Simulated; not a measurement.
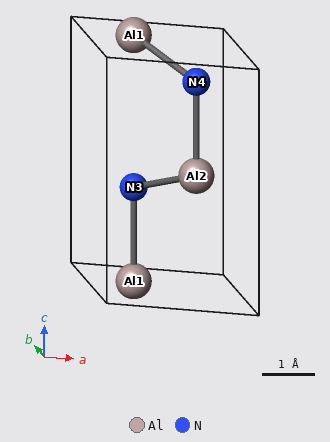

The structure (ball-and-stick view of the cell of the calculation, seen slightly off an axis; atoms are numbered from 1 in the order of the input).

## Single-point calculation, with input and output: AlN

AlN (P6₃mc, 4 atoms in the cell), computed with DFT PBEsol, scalar-relativistic, plane waves, PAW, no spin polarisation.

The structure was built on a prototype by a generator; it need not be a known phase. Figures and captions count atoms from 1; the log counts them from 0 in places.

The input:
```yaml
crystal:
  lattice:
    - [3.1137832728, 2.9e-09, 0.0]
    - [-1.5568916389, 2.6966154147, 0.0]
    - [0.0, 0.0, 4.9835883025]
  atoms:
    - { symbol: Al, position: [0.3333333333, 0.6666666667, -0.0034913258] }
    - { symbol: Al, position: [0.6666666667, 0.3333333333, 0.4965086742] }
    - { symbol: "N", position: [0.3333333333, 0.6666666667, 0.3784913258] }
    - { symbol: "N", position: [0.6666666667, 0.3333333333, 0.8784913258] }
basis:
  ecutwfc: 420
kpoints:
  mp_grid: { grid: [9, 9, 6] }
  band_path:
    path:
      - [0.0, 0.0, 0.0]
      - [0.5, 0.0, 0.0]
      - [0.3333333333, 0.3333333333, 0.0]
      - [0.0, 0.0, 0.5]
      - [0.5, 0.0, 0.5]
      - [0.3333333333, 0.3333333333, 0.5]
    npoints: 1
hamiltonian:
  xc: pbesol
scf:
  occupations: { method: gaussian, width: 0.02 }
  n_extra_bands: 5
output:
  forces: true
  stress: true
  eigenvalues: true
  write_density: true
  write_potential: true
  elf: true
  volumetric_format: npy
```

Launched with:
```bash
dft run input.yaml --threads 2 --pin off --max-ram 5120MiB --backend cpu --events-out ev --progress --plain --runs-dir out
```

The program's output:
```
scf.n_extra_bands = 5 over 8 filled bands (N_el = 16.0): the run solves 13 bands
Engine: dft, x86_64-unknown-linux-gnu
Pseudopotentials: kind: paw
Pseudopotential: Al, paw, valence charge 3, recommended cutoff 420 eV (normal), Al.paw
Pseudopotential: N, paw, valence charge 5, recommended cutoff 420 eV (normal), N.paw
Functional definition: PBEsol
  exchange = pbesol_x
  correlation = pbesol_c
Crystal: 4 atoms, lattice volume = 41.846 Å³
Basis set: ecut = 420 eV, 809 PW (Γ), exchange–correlation on 48×48×72 points (8 copies of the dense FFT grid, shifted against one another)
Bands: 13, of which v1, the nominal top of the filled ones, is band 8 counted from 1 (7 counted from 0)
Symmetry: 12 space group operations
Space group: P63mc (ITA 186), of the structure as read, at distance tolerance 3.5e-5 Å
k-points: 48 of 486 (time reversal used)
Non-local potential: Al, projectors of the file, l = 0: 2, l = 1: 2, l = 2: 1
Non-local potential: N, projectors of the file, l = 0: 2, l = 1: 2, l = 2: 1
PAW form: soft (Blöchl's): semilocal exchange-correlation on the pseudo side does not see the compensation charge
PAW frozen core: Al, regenerated for the run's functional, and the local potential with it (the file was generated under x = pbe(κ = 0.804, μ = 0.2195149727645171), c = pbe(β = 0.06672455060314922))
PAW frozen core: N, regenerated for the run's functional, and the local potential with it (the file was generated under x = pbe(κ = 0.804, μ = 0.2195149727645171), c = pbe(β = 0.06672455060314922))
PAW one-centre angular grid: Al, 110 points (default); XC on 64 Gauss nodes
PAW one-centre angular grid: N, 110 points (default); XC on 64 Gauss nodes
Initial density: superposition of atomic densities (neutral atoms: chi_scale 0, normalization atom), corrected by the library's trained network
Initial wavefunctions: pseudopotential atomic-orbital guess
Functional: x = pbesol(κ = 0.804, μ = 0.12345679012345678), c = pbesol(β = 0.046)
SCF iter   1: F=—  HF=-1811.930531 eV  |F-HF|=—  |Δ(HF+E_count)|=         —  Δρ=1.04e-2  dr2=4.80e-2  ethr=1.77e-3  ⟨swp⟩=6.1  Hψ=4154  notcnv=0
preconditioner: auto → none  [insulator: Δε(μ)=4.015 eV  Ē_g=13.609 eV  σ=0.020 eV  W_gap=1.00  n_scr=2 (ndim 8)  ℏωp=23.0 eV  f_vac=0.000  D(μ)=0.00/eV (n_scr^D=0)  ε∞_Penn≈3.8]
SCF iter   2: F=—  HF=-1811.917123 eV  |F-HF|=—  |Δ(HF+E_count)|=   1.34e-2  Δρ=1.71e-3  dr2=1.48e-3  ethr=3.00e-4  ⟨swp⟩=3.0  Hψ=1417  notcnv=0  defer=37
SCF iter   3: F=—  HF=-1811.916773 eV  |F-HF|=—  |Δ(HF+E_count)|=   3.50e-4  Δρ=4.64e-4  dr2=4.69e-5  ethr=9.26e-6  ⟨swp⟩=2.8  Hψ=986  notcnv=0  defer=48
SCF iter   4: F=—  HF=-1811.916652 eV  |F-HF|=—  |Δ(HF+E_count)|=   1.21e-4  Δρ=1.69e-5  dr2=4.60e-8  ethr=6.25e-10  ⟨swp⟩=10.4  Hψ=4892  notcnv=0
iter 5 did not close the SCF: its close was put off for the readings that it lacked (scf_convergence_deferred on its scf_iter line)
SCF iter   5: F=-1811.916652 eV  HF=-1811.916652 eV  |F-HF|=3.58e-10  |Δ(HF+E_count)|=   1.40e-8  Δρ=2.09e-6  dr2=7.31e-10  ethr=2.87e-10  ⟨swp⟩=2.0  Hψ=847  notcnv=0
SCF iter   6: F=-1811.916652 eV  HF=-1811.916652 eV  |F-HF|=7.73e-12  |Δ(HF+E_count)|=  5.25e-10  Δρ=2.51e-7  dr2=1.62e-11  ethr=4.57e-12  ⟨swp⟩=3.9  Hψ=2778  notcnv=0
SCF 1 converged in 6 iterations: F = -1811.916652 eV  dr2 = 1.62e-11
  greatest PAW one-centre occupation: 0.785 electrons in one spin orbital (limit 2), on the N atom at site 3 (counted from 0), in its partial waves of l = 0
NSCF: frozen V_eff on 6 k-points
SCF converged after 6 iterations
Free energy (F): -1811.916652 eV
Harris-Foulkes:  -1811.916652 eV  (|F-HF|=7.73e-12)
Internal energy: -1811.916652 eV  (E = F + TS)
E sigma→0 (E₀):  -1811.916652 eV
Fermi energy:    9.088070 eV
--- Per-component energies (eV) ---
  E_band       = 28.521857
  E_kinetic    = 317.498347
  E_local      = -446.173848  (includes V_loc(G=0)·N_el)
  E_nonlocal   = 111.267948
  E_hartree    = 153.722790
  E_xc         = -201.378982
  E_vxc        = -214.926901  (∫ρ·V_xc dr)
  E_paw        = -1155.479184  (= ΣΔE_a)
  E_vpaw       = -46.589436  (= ΣTr[D̂ρ^β])
  E_aug_tail   = 0.000188  (compensation charges beyond the density's cutoff)
  E_ewald      = -591.468387
  E_core_change = 0.094476  (= ΣΔE_core)
  E_smearing   = -0.000000  (= −TS)
  E_closure    = 0.000000  (closes the sum)
  Σ components = -1811.916652   (vs F -1811.916652, Δ=0.00e0)
--- Forces (eV/Å), atoms counted from 1 ---
  atom   1  Al     0.00000000    -0.00000000    -0.00005096
  atom   2  Al     0.00000000     0.00000000    -0.00005096
  atom   3  N      0.00000000     0.00000000     0.00005469
  atom   4  N     -0.00000000    -0.00000000     0.00005469
  max |Σ_I F_I| component: 7.45e-6 eV/Å
--- Stress (GPa, compression-positive) ---
        0.003864      -0.000000       0.000000
       -0.000000       0.003864       0.000000
        0.000000       0.000000      -0.002444
  P = ⅓ Tr σ = 0.0018 GPa (0.018 kbar)
--- Band table (eV; the first three rows and the last of 48) ---
  k-point 0: bands = ["-8.1121", "-5.9369", "0.9960", "6.1626", "6.1626", "6.8169", "6.8169", "7.0408", "11.1354", "13.5806", "17.5262", "18.0549", "18.0549"]
  k-point 1: bands = ["-8.0048", "-6.1485", "1.3715", "6.2041", "6.2041", "6.4290", "6.7704", "6.7704", "11.6351", "13.6481", "17.3507", "18.0231", "18.0231"]
  k-point 2: bands = ["-7.6939", "-6.6502", "2.3536", "5.1276", "6.3190", "6.3190", "6.6458", "6.6458", "12.5902", "13.7114", "17.0702", "18.0560", "18.0738"]
  k-point 47: bands = ["-5.5356", "-5.5356", "2.1656", "2.1656", "3.1282", "3.1282", "6.2397", "6.2397", "14.3198", "14.3198", "14.7374", "14.7374", "18.8722"]
```

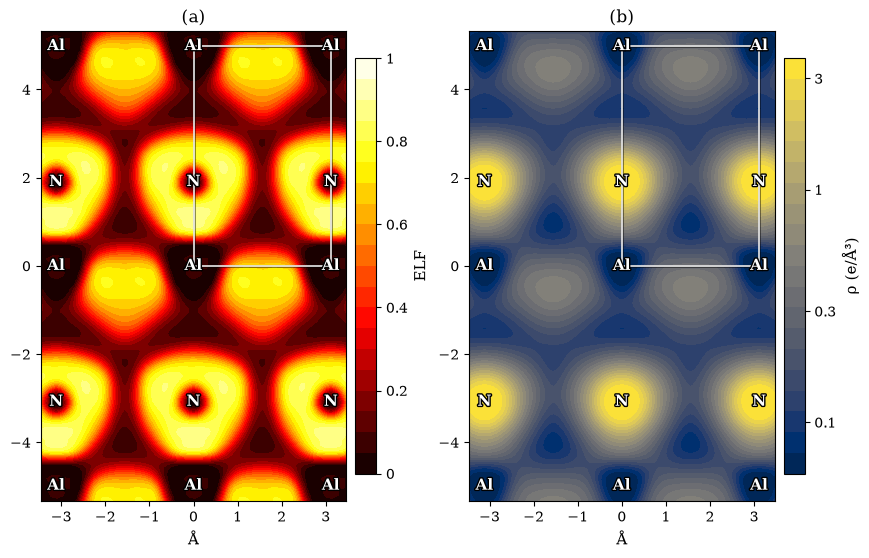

(a) ELF; (b) valence pseudo-density on the (100) plane of the conventional cell. The plane passes through Al and N nuclei. Al–N (1.90 Å): ρ at the midpoint is about 0.66 e/Å³; the ELF is about 0.85 at the midpoint. Away from the nuclei the density in this plane falls to 0.08 e/Å³ at its lowest. The fields are those of the smooth PAW valence density.

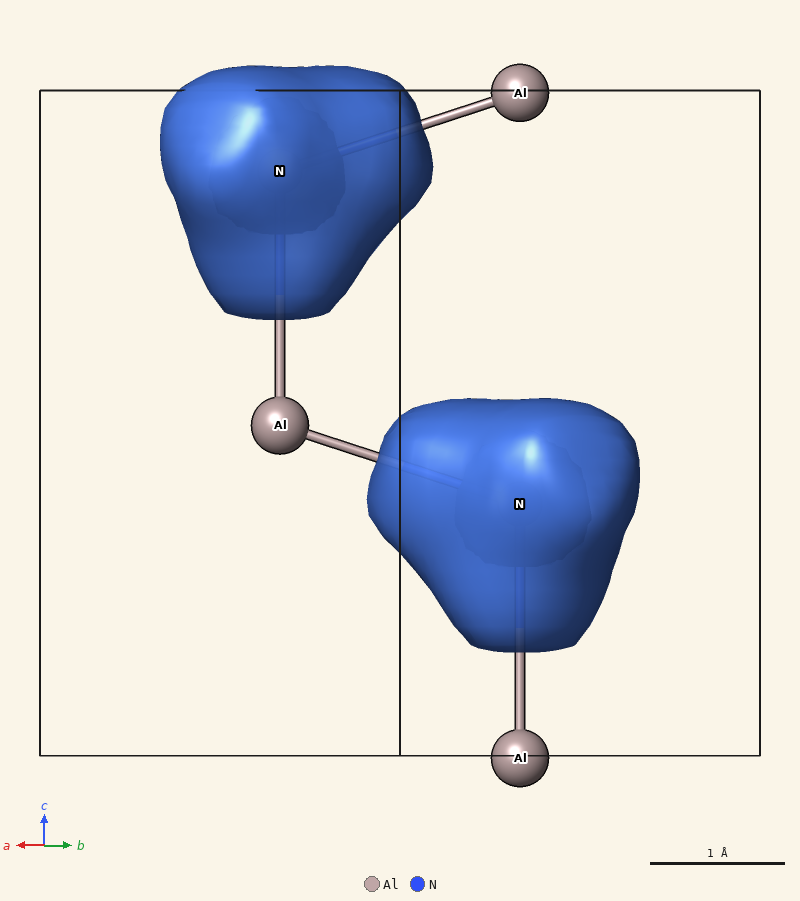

Isosurface of the ELF at 0.75 (blue), seen along [110]. Core shells and regions of very low density are left out. Sticks mark near contacts. The outline is the cell set on symmetry axes.

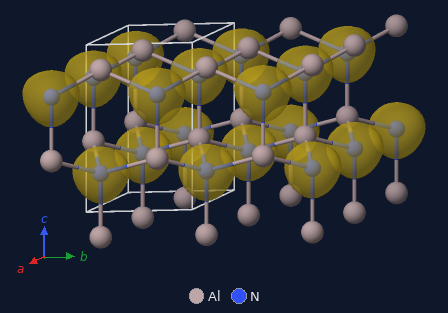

Isosurface of the valence pseudo-density at 0.8 e/Å³ (yellow), seen slightly off an axis. Sticks mark near contacts. The outline is the cell set on symmetry axes. At this value the density breaks into separate islands; it holds about 50 % of the electrons treated as valence. It is pinched off along the Al–N (1.89 Å) contacts. On the grid the lowest density along these lines, outside the cores, is 0.56 e/Å³ (Al–N, 1.89 Å).

Key numbers:

```csv
quantity,value
outcome,converged
space group (tolerance 0.01 Å),P6₃mc (186)
electrons treated,16
free energy,−1811.9167 eV
Fermi energy,9.088 eV
gap on the k-point mesh,4.09 eV
gap on the band path,4.09 eV
pressure,0.00 GPa
largest force (length of the vector),under 0.001 eV/Å
hardware,"2 threads of AMD EPYC (Zen 3), 189 GiB of memory available, shared host"
wall time,6.3 s (CPU time 9.2 s)
peak memory,0.34 GiB
```
